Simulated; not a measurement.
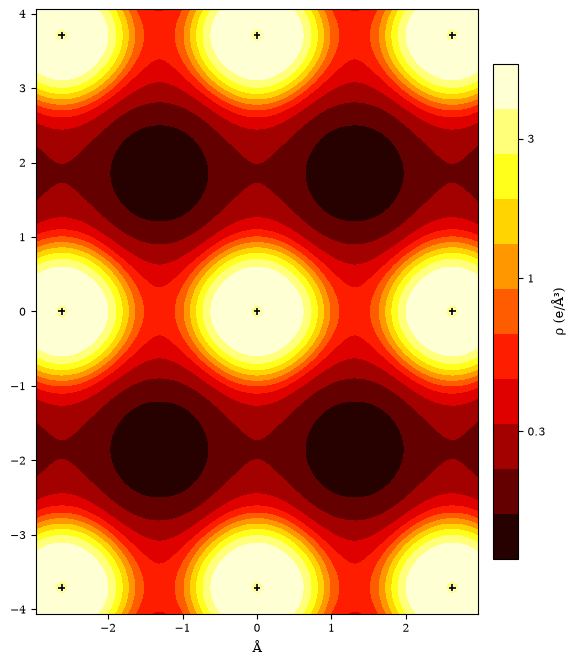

The valence charge density (pseudo) on a plane through atoms (crosses mark nuclei in the plane).

All numbers below come from DFT, r2SCAN, plane waves (500 eV) with PAW, scalar-relativistic.

Candidates:
A. Pt, a = 3.10 Å, b = 3.10 Å, c = 3.10 Å, α = 90.00°, β = 90.00°, γ = 90.00°. Space group Im-3m; set up as Pt, bcc; a generated structure, not necessarily the stable one; changed on purpose from its base cell (volume × 0.96); computed pressure about 12 GPa in this cell.
B. Rb, a = 9.99 Å, b = 9.99 Å, c = 9.99 Å, α = 90.00°, β = 90.00°, γ = 90.00°. Space group Fd-3m; set up as Rb, diamond; a generated structure, not necessarily the stable one; changed on purpose from its base cell (volume × 0.88).
C. W, a = 2.62 Å, b = 2.62 Å, c = 2.62 Å, α = 90.00°, β = 90.00°, γ = 90.00°. Space group Pm-3m; set up as W, simple cubic; a generated structure, not necessarily the stable one; a base cell at its own volume.

Which system is this?

Answer. Candidate C: W on the (011) plane of the conventional cell, which holds W. W–W (2.62 Å): the density is about 0.53 e/Å³ at the midpoint.

Cost: 3 timed runs behind this (r2SCAN equation of state) took 3.8 to 19 s of wall time each, on one thread of Intel Xeon Platinum 8259CL (Skylake/Cascade Lake). Launch command: `dft run input.yaml --threads 1 --pin off --max-ram 3584MiB --backend cpu --events-out ev --progress --plain --runs-dir out`. The hosts were shared, and the program was a development build.
